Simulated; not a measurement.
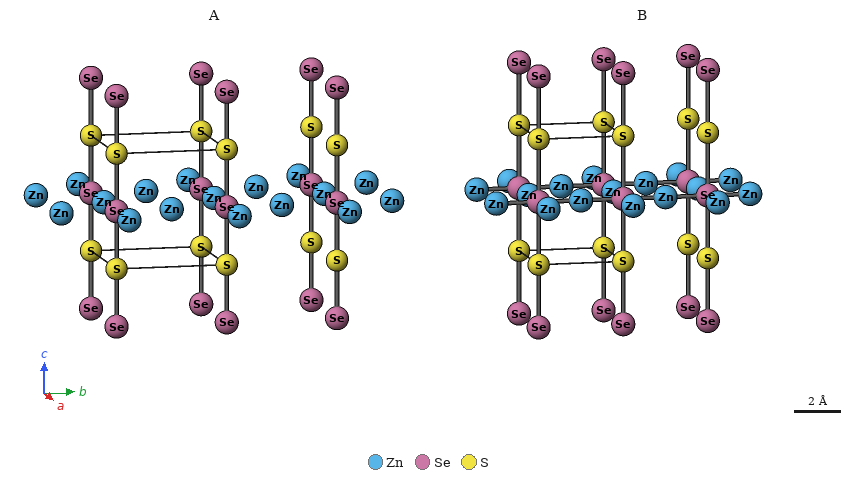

Two geometries of a crystal of Zn$_{2}$SeS (a generated structure, set up in P4/mmm) (coarse preliminary run), drawn at one scale. One is the start of a relaxation, the other its converged end. Style: ball-and-stick. Shown: the cell of the calculation, repeated 1 × 2 × 1 with one cell outlined, slightly off an axis.

All numbers below come from an electronic-structure code, DFT PBE, scalar-relativistic, plane waves, PAW. (plane-wave cutoff 420 eV; k-point mesh 4 × 4 × 4; occupations gaussian; smearing width 0.1 eV; no spin polarisation; cell and atoms relaxed; force threshold 0.04 eV/Å; at most 70 steps)

Which one is relaxed?

Structure A is the relaxed one. The atoms keep their places relative to the cell (all moves are under 0.005 Å). The drawn cell changes as follows: a = b 3.823 → 4.980 Å (+30.3 %), c 5.601 → 5.145 Å (−8.1 %); the volume changes by +55.9 %. Among the contacts that change: Se–Zn 1.911 → 2.490 Å, S–Se 2.801 → 2.572 Å. Near contacts open, among them: Se–Zn (1.91 → 2.49 Å). The space group stays P4/mmm (No. 123). Over 9 accepted moves (11 points after the start) the energy falls by 2151 meV per atom. All forces vanish by symmetry, so only the cell relaxes. The pressure goes from 54.14 to 0.23 GPa. At 2 points the geometry stayed and the basis and grid were re-selected for the new cell (energy shift of 67.9 meV per atom at most each time).

Limits of the set-up: the k-point mesh may be coarse for a cell with partly filled bands; without a dispersion correction the spacing of layers or molecules that only dispersion holds together is unreliable.

Time and hardware: the PBE cell relaxation behind this (4 atoms in its input) took 35 s (wall time) on one thread of Intel Xeon Platinum 8488C (Sapphire Rapids), with a peak memory of 0.45 GiB. Command: `dft run input.yaml --threads 1 --pin off --max-ram 2560MiB --backend cpu --events-out ev --progress --plain --runs-dir out`. The host was shared with other jobs. The program was a development build.
